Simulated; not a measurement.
**GW calculation, with input and output: Be2C**

Be2C (3 atoms in the cell), computed with DFT, PBE, plane waves, PAW, no spin polarisation.

The structure was built on a prototype by a generator. The geometry comes from this level: r2SCAN. It belongs to a series of runs on one base structure; here: G0W0 settings. Figures and captions count atoms from 1; the log counts them from 0 in places.

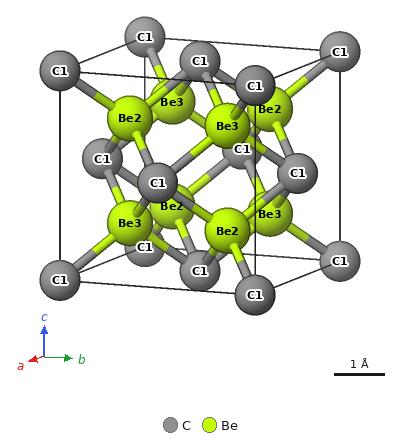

*The input geometry (ball-and-stick view of the cell 4 times as large as that of the calculation, set on its symmetry axes, seen slightly off an axis; atoms are numbered from 1 in the order of the input). An atom can appear more than once, as a periodic image.*

Near neighbours in the periodic cell (some may lie outside the picture): C has 8 Be at 1.87 Å; Be has 4 C at 1.87 Å.

Input file:
```yaml
crystal:
  lattice:
    - [0.0, 2.1604856385, 2.1604856385]
    - [2.1604856385, 0.0, 2.1604856385]
    - [2.1604856385, 2.1604856385, 0.0]
  atoms:
    - { symbol: C, position: [0.0, 0.0, 0.0] }
    - { symbol: Be, position: [0.25, 0.25, 0.25] }
    - { symbol: Be, position: [0.75, 0.75, 0.75] }
kpoints:
  mp_grid: { grid: [4, 4, 4] }
hamiltonian:
  xc: pbe
scf:
  occupations: { method: fixed }
gw:
  n_empty_bands: 40
  ecut_chi: 60
  qp_bands: [v1, c1]
  qp_kpoints: band_edges
  screening: { model: contour_deformation }
  q_mesh: [2, 2, 2]
```

Machine: 4 threads of Arm Neoverse V1, 112 GiB of memory available, shared host.

Launched with:
```bash
dft run input.yaml --threads 4 --pin off --max-ram 3686MiB --backend cpu --events-out ev --progress --plain --runs-dir out
```

The program's output:
```
Engine: dft, aarch64-unknown-linux-gnu
Pseudopotentials: kind: paw
Pseudopotential: C, paw, valence charge 4, recommended cutoff 420 eV (normal), C.paw
Pseudopotential: Be, paw, valence charge 2, recommended cutoff 420 eV (normal), Be.paw
Functional definition: PBE
  parameter kappa = 0.804
  parameter beta = 0.06672455060314922
  exchange = pbe_x(kappa = kappa, mu = beta*pi^2/3)
  correlation = pbe_c(beta = beta)
Crystal: 3 atoms, lattice volume = 20.169 Å³
Basis set: ecut = 420 eV, 411 PW (Γ)
Bands: 8, of which v1, the nominal top of the filled ones, is band 4 counted from 1 (3 counted from 0)
Symmetry: 48 space group operations
Space group: Fm-3m (ITA 225), of the structure as read, at distance tolerance 2.7e-5 Å
k-points: 8 of 64
Non-local potential: C, projectors of the file, l = 0: 2, l = 1: 2, l = 2: 1
Non-local potential: Be, projectors of the file, l = 0: 2, l = 1: 2, l = 2: 1
PAW form: soft (Blöchl's): semilocal exchange-correlation on the pseudo side does not see the compensation charge
PAW one-centre angular grid: C, 110 points (default); XC on 64 Gauss nodes
PAW one-centre angular grid: Be, 110 points (default); XC on 64 Gauss nodes
Initial density: superposition of atomic densities (neutral atoms: chi_scale 0, normalization atom), corrected by the library's trained network
Initial wavefunctions: pseudopotential atomic-orbital guess
Functional: x = pbe(κ = 0.804, μ = 0.2195149727645171), c = pbe(β = 0.06672455060314922)
SCF iter   1: F=—  HF=-437.084373 eV  |F-HF|=—  |Δ(HF+E_count)|=         —  Δρ=2.43e-3  dr2=1.32e-3  ethr=1.77e-3  ⟨swp⟩=4.2  Hψ=422  notcnv=0  defer=9
preconditioner: auto → none  [insulator: Δε(μ)=1.172 eV  Ē_g=13.878 eV  n_scr=0 (ndim 8)  ℏωp=23.4 eV  f_vac=0.000  ε∞_Penn≈3.8]
SCF iter   2: F=—  HF=-437.084206 eV  |F-HF|=—  |Δ(HF+E_count)|=   1.67e-4  Δρ=7.41e-4  dr2=7.62e-5  ethr=1.65e-5  ⟨swp⟩=2.2  Hψ=166  notcnv=0  defer=15
SCF iter   3: F=—  HF=-437.084191 eV  |F-HF|=—  |Δ(HF+E_count)|=   1.51e-5  Δρ=2.69e-4  dr2=4.44e-6  ethr=9.52e-7  ⟨swp⟩=2.4  Hψ=87  notcnv=0  defer=6
iter 4 did not close the SCF: its close was put off for the readings that it lacked (scf_convergence_deferred on its scf_iter line)
SCF iter   4: F=-437.084190 eV  HF=-437.084190 eV  |F-HF|=1.64e-9  |Δ(HF+E_count)|=   1.58e-6  Δρ=1.74e-5  dr2=3.22e-8  ethr=5.56e-8  ⟨swp⟩=2.9  Hψ=100  notcnv=0  defer=8
iter 5 did not close the SCF: its close was put off for the readings that it lacked (scf_convergence_deferred on its scf_iter line)
SCF iter   5: F=-437.084190 eV  HF=-437.084190 eV  |F-HF|=6.76e-10  |Δ(HF+E_count)|=   9.23e-9  Δρ=2.25e-6  dr2=3.01e-10  ethr=4.02e-10  ⟨swp⟩=2.2  Hψ=92  notcnv=0  defer=8
SCF iter   6: F=-437.084190 eV  HF=-437.084190 eV  |F-HF|=5.68e-13  |Δ(HF+E_count)|=  7.36e-10  Δρ=9.53e-8  dr2=1.58e-12  ethr=3.76e-12  ⟨swp⟩=3.0  Hψ=312  notcnv=0
SCF 1 converged in 6 iterations: F = -437.084190 eV  dr2 = 1.58e-12
  greatest PAW one-centre occupation: 0.619 electrons in one spin orbital (limit 2), on the C atom at site 0 (counted from 0), in its partial waves of l = 0
```

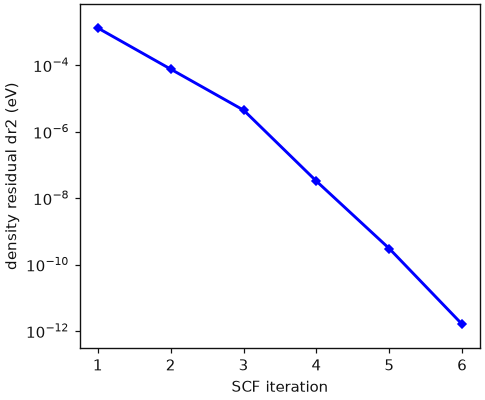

*Convergence of the self-consistent field: density residual dr2 against the SCF iteration.*

The residual falls at every step.

```
NSCF: frozen V_eff on 8 k-points
G₀W₀ screening: q 1/3
G₀W₀ screening: q 2/3
G₀W₀ screening: q 3/3
G₀W₀ self-energy: k 1/5
G₀W₀ self-energy: k 2/5
G₀W₀ self-energy: k 3/5
G₀W₀ self-energy: k 4/5
G₀W₀ self-energy: k 5/5
NSCF: frozen V_eff on 1 k-points
SCF converged after 6 iterations
Free energy (F): -437.084190 eV
Harris-Foulkes:  -437.084190 eV  (|F-HF|=5.68e-13)
Internal energy: -437.084190 eV  (E = F + TS)
E sigma→0 (E₀):  -437.084190 eV
Fermi energy:    9.685869 eV
--- Per-component energies (eV) ---
  E_band       = 25.826745
  E_kinetic    = 136.005149
  E_local      = -87.403283  (includes V_loc(G=0)·N_el)
  E_nonlocal   = 35.203885
  E_hartree    = 27.571804
  E_xc         = -89.408257
  E_vxc        = -103.582585  (∫ρ·V_xc dr)
  E_paw        = -218.419349  (= ΣΔE_a)
  E_vpaw       = -9.540045  (= ΣTr[D̂ρ^β])
  E_aug_tail   = 0.000007  (compensation charges beyond the density's cutoff)
  E_ewald      = -240.634145
  E_smearing   = -0.000000  (= −TS)
  E_closure    = 0.000000  (closes the sum)
  Σ components = -437.084190   (vs F -437.084190, Δ=0.00e0)
--- Band table (eV; the first three rows and the last of 8) ---
  k-point 0: bands = ["-5.4034", "9.6859", "9.6859", "9.6859", "13.8000", "13.8000", "13.8000", "16.4862"]
  k-point 1: bands = ["-4.4215", "4.8268", "8.5090", "8.5090", "15.1630", "15.1630", "15.8847", "18.3374"]
  k-point 2: bands = ["-2.5212", "0.9079", "7.8401", "7.8401", "14.6808", "14.6808", "16.7362", "19.5271"]
  k-point 7: bands = ["-1.4411", "3.3788", "3.7459", "3.7459", "15.4100", "17.8435", "19.2324", "19.2324"]
--- G₀W₀: contour deformation, 7 samples at zero and on the imaginary axis and 1 off it, 8 q-points, 40 empty bands' worth ---
  eigenvalues of the whole cell's RPA ε∞ on this k-mesh (on a slab, of 1 + 4πα/V) = 8.5961, 8.5961, 8.5961; static W/v taken at q = 0 is 0.116332
  bands read: the sum over 44 bands ends inside a degenerate multiplet in 2 slots, whose members it reads at an even weight; the widest, k=0: bands 44 to 46 (counted from 1) at 1/3 each
  gw.qp_kpoints: band_edges: 5 of 8 stored k-points solved, in 1 pass; an edge of the gap read off the rows below is read off those points alone
    valence top: of the k-points left out ik 5 came nearest to being solved in a further pass, in band 4 (counted from 1, as in the quasiparticle table): it holds the edge there only if its correction is more favourable than any solved in that band by at least 2.083 eV; those differ by 0.235 eV
    conduction bottom: of the k-points left out ik 3 came nearest to being solved in a further pass, in band 5 (counted from 1, as in the quasiparticle table): it holds the edge there only if its correction is more favourable than any solved in that band by at least 2.969 eV; those differ by 0.413 eV
    ik  band        ε_KS         Σx   Σc(E_QP)       V_xc       Z   E_QP_lin       E_QP  E_QP is
     0     4      9.6859   -19.5534     3.6946   -15.5397  0.7827     9.3659     9.3668  root
     0     5     13.8000    -5.5924    -5.4037   -11.8002  0.7991    14.6102    14.6042  root
     1     4      8.5090   -18.6416     3.5404   -14.8096  0.7839     8.2166     8.2174  root
     1     5     15.1630    -5.9116    -5.4209   -12.0810  0.7976    15.9168    15.9115  root
     2     4      7.8401   -18.8987     3.7940   -14.6875  0.7785     7.4212     7.4229  root
     2     5     14.6808    -5.1332    -5.5357   -11.3775  0.7980    15.3944    15.3893  root
     4     4      6.0443   -18.1239     3.8239   -13.8313  0.7752     5.5733     5.5756  root
     4     5     13.4080    -6.3055    -5.2697   -12.1015  0.7991    13.9368    13.9342  root
     6     4      4.9209   -18.1172     4.0438   -13.5464  0.7636     4.3905     4.3939  root
     6     5     10.8328    -6.1189    -5.0594   -11.5698  0.8005    11.2256    11.2243  root
```

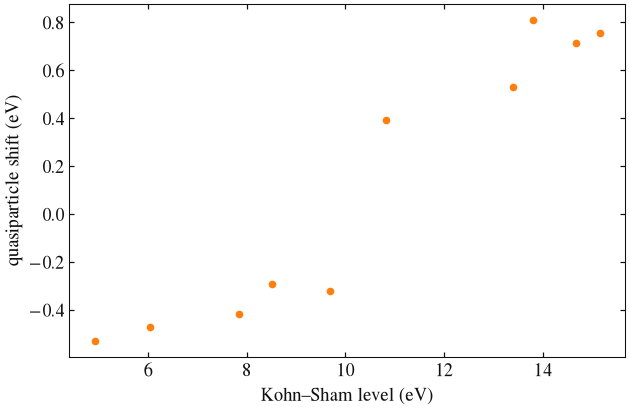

*Quasiparticle corrections (linearised) against the Kohn–Sham levels, for the bands and k-points computed.*

On this mesh the gap goes from 1.15 to 1.86 eV.

Results in brief:

| quantity | value |
| --- | --- |
| outcome | converged |
| space group (tolerance 0.01 Å) | Fm-3m (225) |
| electrons treated | 8 |
| free energy | −437.0842 eV |
| Fermi energy | 9.686 eV |
| gap on the k-point mesh | 1.15 eV |
| quasiparticle gap on the mesh | 1.86 eV |
| wall time | 0.66 s (CPU time 1.6 s) |
| peak memory | 0.23 GiB |

Notes:

Settings chosen away from the usual ones: G0W0 settings. The GW levels are not extrapolated in basis or mesh. So coarse a mesh can miss the band edges, so the true gap of this method can be much smaller, or zero. The k-point mesh is coarse for a cell of this size, so the results may not be converged.
